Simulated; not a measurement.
**Photoemission of C(111) with F**

Wanted: the XPS lines and the band structure of C(111) with F.

Program: an electronic-structure code. Level of theory: DFT, PBE, plane-wave PAW, default files, scalar-relativistic. Results are calculated unless marked as measured.

## (1) Starting point

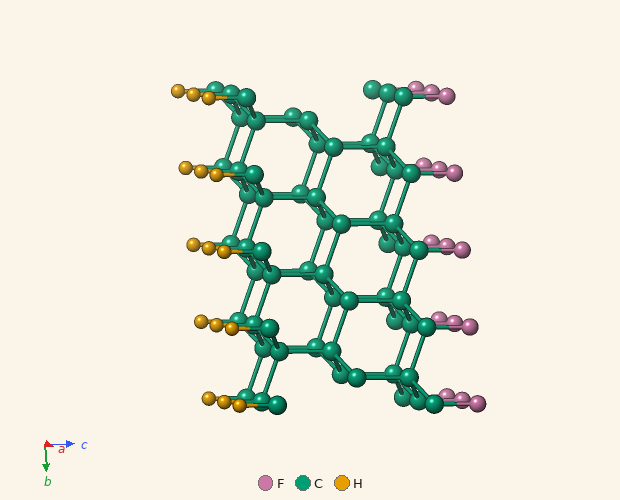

The starting structure, seen from the side, with the c axis across the page (fluorine pink, carbon teal, hydrogen orange). 1×2×1 cells are drawn. Some periodic images of atoms are drawn too.

The cell holds 32 atoms: 4 F, 24 C and 4 H. Its edges and angles: a = 5.044 Å, b = 5.044 Å, c = 21.024 Å, α = 90.0°, β = 90.0°, γ = 60.0°. It derives from C. How the cell was made: terminated face; group: F; share of top atoms: 1; rest: H; oxygen in back bonds: 0; lower face: H. Regions: ad, 4 atoms (4 F); L1, 4 atoms (4 C); L2, 4 atoms (4 C); L3, 4 atoms (4 C); mid, 4 atoms (4 C); rest, 12 atoms (8 C and 4 H). Vacuum lies along c.

## (2) Relaxation

Levels and vacuum steps follow bond lengths, so the atoms are relaxed first. 12 atoms are held to stand for the bulk. A dipole correction cancels the field between unlike faces.

The input, input.yaml:

```yaml
crystal:
  lattice:
    - [5.044499777, 0.0, 0.0]
    - [2.5222498885, 4.3686649563, 0.0]
    - [0.0, 0.0, 21.0236689229]
  atoms:
    - { symbol: F, position: [0.0, 0.0, 0.667041941] }
    - { symbol: F, position: [0.5, 0.0, 0.667041941] }
    - { symbol: F, position: [0.0, 0.5, 0.667041941] }
    - { symbol: F, position: [0.5, 0.5, 0.667041941] }
    - { symbol: C, position: [0.0, 0.0, 0.606158182] }
    - { symbol: C, position: [0.5, 0.0, 0.606158182] }
    - { symbol: C, position: [0.0, 0.5, 0.606158182] }
    - { symbol: C, position: [0.5, 0.5, 0.606158182] }
    - { symbol: C, position: [0.833333333, 0.333333333, 0.581669016] }
    - { symbol: C, position: [0.333333333, 0.333333333, 0.581669016] }
    - { symbol: C, position: [0.833333333, 0.833333333, 0.581669016] }
    - { symbol: C, position: [0.333333333, 0.833333333, 0.581669016] }
    - { symbol: C, position: [0.833333333, 0.333333333, 0.50820152] }
    - { symbol: C, position: [0.333333333, 0.333333333, 0.50820152] }
    - { symbol: C, position: [0.833333333, 0.833333333, 0.50820152] }
    - { symbol: C, position: [0.333333333, 0.833333333, 0.50820152] }
    - { symbol: C, position: [0.166666667, 0.166666667, 0.483712355] }
    - { symbol: C, position: [0.666666667, 0.166666667, 0.483712355] }
    - { symbol: C, position: [0.166666667, 0.666666667, 0.483712355] }
    - { symbol: C, position: [0.666666667, 0.666666667, 0.483712355] }
    - { symbol: C, position: [0.166666667, 0.166666667, 0.410244859] }
    - { symbol: C, position: [0.666666667, 0.166666667, 0.410244859] }
    - { symbol: C, position: [0.166666667, 0.666666667, 0.410244859] }
    - { symbol: C, position: [0.666666667, 0.666666667, 0.410244859] }
    - { symbol: C, position: [0.0, 0.0, 0.385755694] }
    - { symbol: C, position: [0.5, 0.0, 0.385755694] }
    - { symbol: C, position: [0.0, 0.5, 0.385755694] }
    - { symbol: C, position: [0.5, 0.5, 0.385755694] }
    - { symbol: H, position: [0.0, 0.0, 0.332958059] }
    - { symbol: H, position: [0.5, 0.0, 0.332958059] }
    - { symbol: H, position: [0.0, 0.5, 0.332958059] }
    - { symbol: H, position: [0.5, 0.5, 0.332958059] }
kpoints:
  mp_grid: { grid: [6, 6, 1] }
scf:
  occupations: { method: fermi_dirac, width: 0.02 }
  n_extra_bands: 23
hamiltonian:
  xc: pbe
  pseudopotentials: { kind: paw }
output:
  forces: true
  write_potential: true
  volumetric_format: []
efield:
  axis: 3
  dipole_correction: true
relax:
  f_tol: 0.03
  max_steps: 70
  constraints: [{ sites: [20, 21, 22, 23, 24, 25, 26, 27, 28, 29, 30, 31] }]
```

Command:

```console
> dft run input.yaml --threads 4 --pin off --max-ram 11264MiB --backend cpu --events-out ev --progress --plain --runs-dir out
```

Numbers of over 12 decimals in the logs are rounded to 6 here.

Log:

```text
scf.n_extra_bands = 23 over 64 filled bands (N_el = 128.0): the run solves 87 bands
Engine: dft, aarch64-unknown-linux-gnu
Pseudopotentials: kind: paw
Pseudopotential: F, paw, valence charge 7, recommended cutoff 420 eV (normal), F.paw
Pseudopotential: C, paw, valence charge 4, recommended cutoff 420 eV (normal), C.paw
Pseudopotential: H, paw, valence charge 1, recommended cutoff 420 eV (normal), H.paw
Functional definition: PBE
  parameter kappa = 0.804
  parameter beta = 0.066725
  exchange = pbe_x(kappa = kappa, mu = beta*pi^2/3)
  correlation = pbe_c(beta = beta)
Crystal: 32 atoms, lattice volume = 463.314 Å³
Basis set: ecut = 420 eV, 9137 PW (Γ), exchange–correlation on 72×72×288 points (8 copies of the dense FFT grid, shifted against one another)
Bands: 87, of which v1, the nominal top of the filled ones, is band 64 counted from 1 (63 counted from 0)
Symmetry: 24 space group operations
Space group: P3m1 (ITA 156), of the structure as read, at distance tolerance 7.7e-5 Å
k-points: 7 of 36 (time reversal used)
Non-local potential: F, projectors of the file, l = 0: 2, l = 1: 2, l = 2: 1
Non-local potential: C, projectors of the file, l = 0: 2, l = 1: 2, l = 2: 1
Non-local potential: H, projectors of the file, l = 0: 2, l = 1: 1
PAW form: soft (Blöchl's): semilocal exchange-correlation on the pseudo side does not see the compensation charge
PAW one-centre angular grid: F, 110 points (default); XC on 64 Gauss nodes
PAW one-centre angular grid: C, 110 points (default); XC on 64 Gauss nodes
PAW one-centre angular grid: H, 110 points (default); XC on 64 Gauss nodes
Initial density: superposition of atomic densities (neutral atoms: chi_scale 0, normalization atom), corrected by the library's trained network
Initial wavefunctions: pseudopotential atomic-orbital guess
Functional: x = pbe(κ = 0.804, μ = 0.219515), c = pbe(β = 0.066725)
SCF iter   1: F=—  HF=-9313.065157 eV  |F-HF|=—  |Δ(HF+E_count)|=         —  Δρ=5.42e-3  dr2=7.21e-1  ethr=1.77e-3  p=-0.040 e·Å  D=-1.57e-2 V/Å  ΔV_dip=0.33 eV  dr2_dipole=4.70e-1  V_vac-E_F(+/−)=3.44/3.12 eV  ⟨swp⟩=16.3  Hψ=4644  notcnv=0  defer=28
efield: sawtooth ramp at fractional position 0.9500 (placed from the atoms, in the widest stretch of the axis that holds none; the zero of the levels goes with the place), width 0.1000; the density the first Hamiltonian is built on has a dipole p = -0.040 e·Å; the dipole correction subtracts the counter field D = -1.57e-2 V/Å, which shifts the + side's vacuum level by +0.33 eV against the − side's; the planar-averaged density in the ramp window peaks in size at 1.3e-4 e/Å³
preconditioner: auto → Resta (q_TF=auto, 2.202 Å⁻¹)  ε∞=2.4  [insulator: Δε(μ)=3.538 eV  Ē_g=16.671 eV  σ=0.020 eV  W_gap=1.00  n_scr=80 (ndim 8)  ℏωp=19.5 eV  f_vac=0.564  D(μ)=0.00/eV (n_scr^D=0)  ε∞_Penn≈2.4  vacuum switching on, ρ_ref=2.0e-2 e/Å³]
SCF iter   2: F=—  HF=-9312.870006 eV  |F-HF|=—  |Δ(HF+E_count)|=   1.95e-1  Δρ=4.42e-3  dr2=8.58e-2  ethr=5.63e-4  p=-0.408 e·Å  D=-1.59e-1 V/Å  ΔV_dip=3.35 eV  dr2_dipole=7.76e-3  V_vac-E_F(+/−)=5.51/2.17 eV  ⟨swp⟩=4.6  Hψ=1087  notcnv=0  defer=116
SCF iter   3: F=—  HF=-9312.857104 eV  |F-HF|=—  |Δ(HF+E_count)|=   1.29e-2  Δρ=1.76e-3  dr2=8.43e-3  ethr=6.71e-5  p=-0.383 e·Å  D=-1.50e-1 V/Å  ΔV_dip=3.15 eV  dr2_dipole=6.99e-4  V_vac-E_F(+/−)=5.38/2.24 eV  ⟨swp⟩=3.6  Hψ=959  notcnv=0  defer=116
SCF iter   4: F=—  HF=-9312.859692 eV  |F-HF|=—  |Δ(HF+E_count)|=   2.59e-3  Δρ=3.83e-4  dr2=8.83e-4  ethr=6.59e-6  p=-0.429 e·Å  D=-1.67e-1 V/Å  ΔV_dip=3.52 eV  dr2_dipole=1.60e-4  V_vac-E_F(+/−)=5.60/2.08 eV  ⟨swp⟩=4.7  Hψ=1138  notcnv=0  defer=116
SCF iter   5: F=—  HF=-9312.859554 eV  |F-HF|=—  |Δ(HF+E_count)|=   1.38e-4  Δρ=1.68e-4  dr2=7.57e-5  ethr=6.90e-7  p=-0.437 e·Å  D=-1.71e-1 V/Å  ΔV_dip=3.59 eV  dr2_dipole=7.07e-6  V_vac-E_F(+/−)=5.63/2.04 eV  ⟨swp⟩=4.3  Hψ=1109  notcnv=0  defer=116
SCF iter   6: F=-9312.859557 eV  HF=-9312.859559 eV  |F-HF|=2.40e-6  |Δ(HF+E_count)|=   4.70e-6  Δρ=3.40e-5  dr2=7.10e-6  ethr=1.76e-8  p=-0.439 e·Å  D=-1.71e-1 V/Å  ΔV_dip=3.60 eV  dr2_dipole=3.41e-7  V_vac-E_F(+/−)=5.64/2.04 eV  ⟨swp⟩=13.3  Hψ=6462  notcnv=0
SCF 1 converged in 6 iterations: F = -9312.859557 eV  dr2 = 7.10e-6
  greatest PAW one-centre occupation: 0.935 electrons in one spin orbital (limit 2), on the F atom at site 3 (counted from 0), in its partial waves of l = 0
relax step   1: F+E_penalty+E_count = -9312.85955660 eV  Δ(F+E_penalty+E_count) = +0.000e0 eV  max|allowed force component| = 4.490e0 eV/Å  Δτ_max = 0.0000 Å  (6 SCF iters, dr2 threshold 2.25e-5 eV, accepted)
Initial density: handed on by an earlier stage of this run
Initial wavefunctions: those handed on with the density
iter 1 solved again at ethr=1.71e-4 eV; its pass at ethr=3.10e-3 eV (dr2=2.18e-1 eV) is discarded
SCF iter   1: F=—  HF=-9313.503861 eV  |F-HF|=—  |Δ(HF+E_count)|=         —  Δρ=1.39e-2  dr2=2.21e-1  ethr=1.71e-4  p=-0.439 e·Å  D=-1.71e-1 V/Å  ΔV_dip=3.60 eV  dr2_dipole=1.41e-2  V_vac-E_F(+/−)=5.65/2.04 eV  ⟨swp⟩=2.0  Hψ=2190  notcnv=0  defer=113
efield: sawtooth ramp at fractional position 0.9500 (handed on by an earlier solve), width 0.1000; the density the first Hamiltonian is built on has a dipole p = -0.439 e·Å; the dipole correction subtracts the counter field D = -1.71e-1 V/Å, which shifts the + side's vacuum level by +3.60 eV against the − side's; the planar-averaged density in the ramp window peaks in size at 6.5e-6 e/Å³
preconditioner: auto → Resta (q_TF=auto, 2.202 Å⁻¹)  ε∞=2.5  [insulator: Δε(μ)=2.502 eV  Ē_g=16.141 eV  σ=0.020 eV  W_gap=1.00  n_scr=80 (ndim 8)  ℏωp=19.5 eV  f_vac=0.563  D(μ)=0.00/eV (n_scr^D=0)  ε∞_Penn≈2.5  vacuum switching on, ρ_ref=1.9e-2 e/Å³]
SCF iter   2: F=—  HF=-9313.451593 eV  |F-HF|=—  |Δ(HF+E_count)|=   5.23e-2  Δρ=6.05e-3  dr2=2.84e-2  ethr=1.71e-4  p=-0.495 e·Å  D=-1.93e-1 V/Å  ΔV_dip=4.07 eV  dr2_dipole=3.87e-4  V_vac-E_F(+/−)=6.06/1.99 eV  ⟨swp⟩=3.6  Hψ=1019  notcnv=0  defer=113
SCF iter   3: F=—  HF=-9313.451888 eV  |F-HF|=—  |Δ(HF+E_count)|=   2.96e-4  Δρ=1.07e-3  dr2=1.23e-3  ethr=2.22e-5  p=-0.505 e·Å  D=-1.97e-1 V/Å  ΔV_dip=4.15 eV  dr2_dipole=6.51e-5  V_vac-E_F(+/−)=6.16/2.01 eV  ⟨swp⟩=3.9  Hψ=1166  notcnv=0  defer=113
SCF iter   4: F=—  HF=-9313.452128 eV  |F-HF|=—  |Δ(HF+E_count)|=   2.40e-4  Δρ=3.84e-4  dr2=1.34e-4  ethr=9.58e-7  p=-0.509 e·Å  D=-1.99e-1 V/Å  ΔV_dip=4.18 eV  dr2_dipole=1.40e-5  V_vac-E_F(+/−)=6.18/2.00 eV  ⟨swp⟩=3.3  Hψ=1210  notcnv=0  defer=113
[...]
SCF iter   3: F=—  HF=-9313.582451 eV  |F-HF|=—  |Δ(HF+E_count)|=   6.41e-5  Δρ=5.03e-4  dr2=2.30e-4  ethr=1.01e-6  p=-0.566 e·Å  D=-2.21e-1 V/Å  ΔV_dip=4.65 eV  dr2_dipole=9.77e-6  V_vac-E_F(+/−)=6.67/2.02 eV  ⟨swp⟩=2.1  Hψ=913  notcnv=0  defer=117
SCF iter   4: F=—  HF=-9313.582497 eV  |F-HF|=—  |Δ(HF+E_count)|=   4.62e-5  Δρ=8.25e-5  dr2=1.12e-5  ethr=1.80e-7  p=-0.565 e·Å  D=-2.20e-1 V/Å  ΔV_dip=4.64 eV  dr2_dipole=7.22e-7  V_vac-E_F(+/−)=6.66/2.03 eV  ⟨swp⟩=2.0  Hψ=959  notcnv=0  defer=117
SCF iter   5: F=—  HF=-9313.582578 eV  |F-HF|=—  |Δ(HF+E_count)|=   8.15e-5  Δρ=1.85e-5  dr2=2.70e-6  ethr=8.74e-9  p=-0.565 e·Å  D=-2.21e-1 V/Å  ΔV_dip=4.64 eV  dr2_dipole=7.16e-7  V_vac-E_F(+/−)=6.67/2.03 eV  ⟨swp⟩=3.0  Hψ=1001  notcnv=0  defer=117
SCF iter   6: F=-9313.582578 eV  HF=-9313.582578 eV  |F-HF|=1.55e-8  |Δ(HF+E_count)|=   5.01e-7  Δρ=4.42e-6  dr2=3.83e-8  ethr=7.81e-11  p=-0.565 e·Å  D=-2.21e-1 V/Å  ΔV_dip=4.64 eV  dr2_dipole=1.23e-10  V_vac-E_F(+/−)=6.66/2.03 eV  ⟨swp⟩=9.9  Hψ=5274  notcnv=0
SCF 5 converged in 6 iterations: F = -9313.582578 eV  dr2 = 3.83e-8
relax step   5: F+E_penalty+E_count = -9313.58257799 eV  Δ(F+E_penalty+E_count) = -8.340e-3 eV  max|allowed force component| = 1.239e-2 eV/Å  Δτ_max = 0.0060 Å  (6 SCF iters, accepted)
NSCF: frozen V_eff on 7 k-points
the band table was solved once a step of the walk had ended and its energy, with any forces and stress, was formed, with the checks that follow a solve (4470 applications of the Hamiltonian). They found nothing against the state; the energy, forces and stress were not computed again (output.eigenvalues in the input reference)
WARN: The output density's exchange-correlation potential varies sharply where the density is thin. Do not read a vacuum level from v_tot or v_xc, or from such a field of the output density. On a cell that repeats whose density bears no net charge and no dipole along the vacuum's axis use v_es (v_loc + v_h of the components); under efield.dipole_correction with no amplitude use v_es + v_field, which holds any externa [...]
SCF converged after 6 iterations
Free energy (F): -9313.582578 eV
Harris-Foulkes:  -9313.582578 eV  (|F-HF|=1.55e-8)
Internal energy: -9313.582578 eV  (E = F + TS)
E sigma→0 (E₀):  -9313.582578 eV
Fermi energy:    2.086243 eV
Dipole field:    D = -0.220552 V/Å  (p = -0.564708 e·Å, saw-weighted, corrected)
Work function:   Φ+ = 6.6633 eV   Φ− = 2.0267 eV
Levels:          The Fermi level and band energies are counted from a zero that moves with the ramp; work functions are not
--- Per-component energies (eV) ---
  E_band       = -1049.238491
  E_kinetic    = 3087.525145
  E_local      = -96185.856435  (includes V_loc(G=0)·N_el)
  E_nonlocal   = 940.255420
  E_hartree    = 46708.846536
  E_xc         = -1519.397580
  E_vxc        = -1900.396653  (∫ρ·V_xc dr)
  E_paw        = -3184.883908  (= ΣΔE_a)
  E_vpaw       = -425.951008  (= ΣTr[D̂ρ^β])
  E_aug_tail   = 0.002974  (compensation charges beyond the density's cutoff)
  E_efield     = 0.062274  (sawtooth field / dipole correction)
  E_vefield    = 17.502569  (∫n·V_field dr)
  E_ewald      = 40839.862997
  E_smearing   = -0.000000  (= −TS)
  E_closure    = -0.000000  (closes the sum)
  Σ components = -9313.582578   (vs F -9313.582578, Δ=0.00e0)
--- Forces (eV/Å), atoms counted from 1 ---
  atom   1  F      0.00000000     0.00000000    -0.00312167
  atom   2  F      0.00000000     0.00000000    -0.00312167
  atom   3  F      0.00000000     0.00000000    -0.00312167
  atom   4  F      0.00000000     0.00000000    -0.00312167
  atom   5  C     -0.00000000    -0.00000000     0.00477371
  atom   6  C     -0.00000000    -0.00000000     0.00477371
  atom   7  C     -0.00000000    -0.00000000     0.00477371
  atom   8  C      0.00000000    -0.00000000     0.00477371
  atom   9  C      0.00000000     0.00000000    -0.00442804
  atom  10  C      0.00000000     0.00000000    -0.00442804
  atom  11  C      0.00000000     0.00000000    -0.00442804
  atom  12  C      0.00000000     0.00000000    -0.00442804
  atom  13  C     -0.00000000    -0.00000000     0.01239039
  atom  14  C     -0.00000000    -0.00000000     0.01239039
  atom  15  C     -0.00000000    -0.00000000     0.01239039
  atom  16  C      0.00000000    -0.00000000     0.01239039
  atom  17  C     -0.00000000     0.00000000    -0.00701749
  atom  18  C      0.00000000     0.00000000    -0.00701749
  atom  19  C      0.00000000     0.00000000    -0.00701749
  atom  20  C      0.00000000     0.00000000    -0.00701749
  atom  21  C     -0.00000000    -0.00000000    -0.88693205
  atom  22  C     -0.00000000    -0.00000000    -0.88693205
  atom  23  C     -0.00000000    -0.00000000    -0.88693205
  atom  24  C     -0.00000000    -0.00000000    -0.88693205
  atom  25  C      0.00000000     0.00000000     0.76634463
  atom  26  C      0.00000000     0.00000000     0.76634463
  atom  27  C      0.00000000     0.00000000     0.76634463
  atom  28  C      0.00000000     0.00000000     0.76634463
  atom  29  H      0.00000000    -0.00000000     0.11813035
  atom  30  H      0.00000000    -0.00000000     0.11813035
  atom  31  H      0.00000000    -0.00000000     0.11813035
  atom  32  H      0.00000000    -0.00000000     0.11813035
  max |Σ_I F_I| component: 5.59e-4 eV/Å
--- Band table (eV; the first three rows and the last of 7) ---
  k-point 0: bands = [... 60 lower, -0.1476, -0.1476, 0.8488, 0.8488, 3.3098, 5.1121, 5.9920, 5.9920, ... 19 higher]
  k-point 1: bands = [... 60 lower, -0.7886, -0.4048, 0.2554, 0.6370, 3.4834, 5.3257, 5.7681, 6.2489, ... 19 higher]
  k-point 2: bands = [... 60 lower, -1.0134, -0.8470, -0.7489, 0.1396, 3.9776, 5.4685, 5.8913, 6.1745, ... 19 higher]
  k-point 6: bands = [... 60 lower, -1.7922, -0.9483, -0.9483, -0.9483, 5.2667, 5.2667, 5.2667, 7.2439, ... 19 higher]
--- Relaxed structure (5 steps of the walk, 4 accepted, 0 SCFs on fresh bases) ---
  F+E_penalty+E_count = -9313.58257799 eV   max|allowed force component| = 1.239e-2 eV/Å
  atoms:
    - { symbol: F, position: [6.539692455098973e-19, 0, 0.671282] }
    - { symbol: F, position: [0.5, 0, 0.671282] }
    - { symbol: F, position: [0.0, 0.5, 0.671282] }
    - { symbol: F, position: [0.5, 0.5, 0.671282] }
    - { symbol: C, position: [0, 0, 0.606137] }
    - { symbol: C, position: [0.5, 0, 0.606137] }
    - { symbol: C, position: [0.0, 0.5, 0.606137] }
    - { symbol: C, position: [0.5, 0.5, 0.606137] }
    - { symbol: C, position: [0.833333, 0.333333, 0.582079] }
    - { symbol: C, position: [0.333333, 0.333333, 0.582079] }
    - { symbol: C, position: [0.833333, 0.833333, 0.582079] }
    - { symbol: C, position: [0.333333, 0.833333, 0.582079] }
    - { symbol: C, position: [0.833333, 0.333333, 0.508274] }
    - { symbol: C, position: [0.333333, 0.333333, 0.508274] }
    - { symbol: C, position: [0.833333, 0.833333, 0.508274] }
    - { symbol: C, position: [0.333333, 0.833333, 0.508274] }
    - { symbol: C, position: [0.166667, 0.166667, 0.483767] }
    - { symbol: C, position: [0.666667, 0.166667, 0.483767] }
    - { symbol: C, position: [0.166667, 0.666667, 0.483767] }
    - { symbol: C, position: [0.666667, 0.666667, 0.483767] }
    - { symbol: C, position: [0.166667, 0.166667, 0.410245] }
    - { symbol: C, position: [0.666667, 0.166667, 0.410245] }
    - { symbol: C, position: [0.166667, 0.666667, 0.410245] }
    - { symbol: C, position: [0.666667, 0.666667, 0.410245] }
    - { symbol: C, position: [0.0, 0.0, 0.385756] }
    - { symbol: C, position: [0.5, 0.0, 0.385756] }
    - { symbol: C, position: [0.0, 0.5, 0.385756] }
    - { symbol: C, position: [0.5, 0.5, 0.385756] }
    - { symbol: H, position: [0.0, 0.0, 0.332958] }
    - { symbol: H, position: [0.5, 0.0, 0.332958] }
    - { symbol: H, position: [0.0, 0.5, 0.332958] }
    - { symbol: H, position: [0.5, 0.5, 0.332958] }
```

Wall time 35 s (4 threads of Arm Neoverse V1, shared host); peak memory 1.1 GiB; 2.3 min of CPU time.

(Continued in part 2 of 3.)

[Logs are printed without paths, hosts, clocks, repeated set-up lines and the standing remarks that a program may print on its own settings, such as how far it seeks lower states.]

[Hosts, paths, dates, database ids (printed as entryN), source tags and the programs' standing remarks are cut or masked in the printed files.]

[Maps of the electrostatic potential energy from the program leave out the sawtooth potential of an applied field or a dipole correction, so their vacuum need not be flat; work functions include it.]
